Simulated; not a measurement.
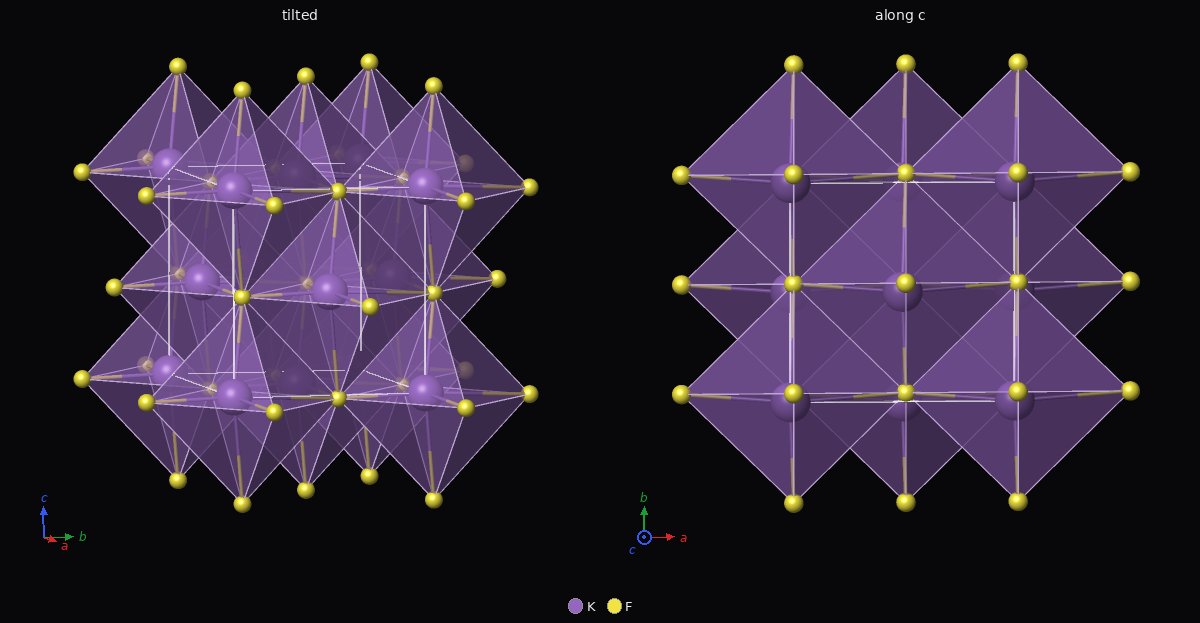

Polyhedral representation of a periodic structure, projected slightly off an axis and along the c axis. One drawn cell (a repeat of the simulation cell) is framed, with atoms on its boundary repeated. Some atoms of the next cells are drawn as well. Cell: a = 5.43 Å, b = 5.30 Å, c = 5.50 Å, α = 90.90°, β = 90.04°, γ = 89.53°.

Where the cell comes from: a generated cell, made by putting these elements into a known structure type (the compound may or may not exist in this form), with the atoms shaken. No relaxation was applied. It went into a calculation with the program.

Describe the crystal.

The formula is KF. No point symmetry survives, so the space group is P1. It is a distorted form of a face-centred cubic structure, space group Fm-3m (No. 225) within 0.60 Å: rock salt (NaCl type). The cell comprises 4 formula units: 4 K, 4 F. The polyhedra are KF6 octahedra; they share corners and edges. The coordination shell of K holds six F in a distorted octahedral arrangement at about 2.4 to 2.9 Å. The F atoms are each bonded to six K in a distorted octahedral arrangement at about 2.4 to 2.9 Å.

Results below were computed with an electronic-structure code, DFT, PAW plane waves, r2SCAN; the settings were a plane-wave cutoff of 500 eV, k-points about 0.34 Å⁻¹ apart, Fermi-Dirac smearing of 0.026 eV, no spin polarisation.

Classify it as metallic or gapped, with the value.

An insulator at this level, with a gap of 6.86 eV on the k-mesh.

What are the atomic charges by Bader's partition?

K +0.87 e; F -0.87 e.

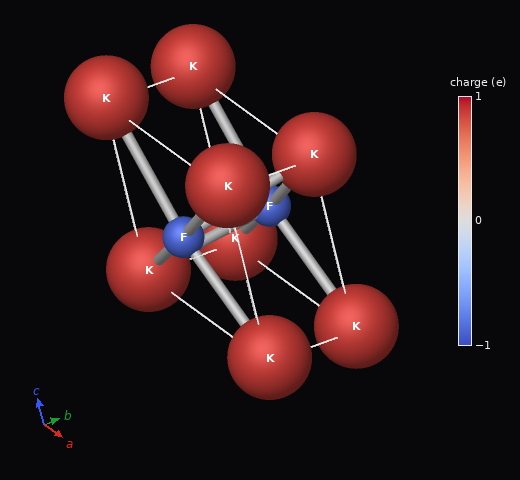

The atoms coloured by those charges. The run's cell of 2 atoms is drawn in a reduced setting, so axes and origin can differ from the first picture.

Has the structure come to rest?

No. The largest force is 0.48 eV/Å. The pressure is -0.6 GPa. The stress isn't hydrostatic: its largest component is 2.0 GPa in size.

The run behind this (2 atoms in its input) took 14 s of wall time on one thread (processor not recorded). The program was a development build.
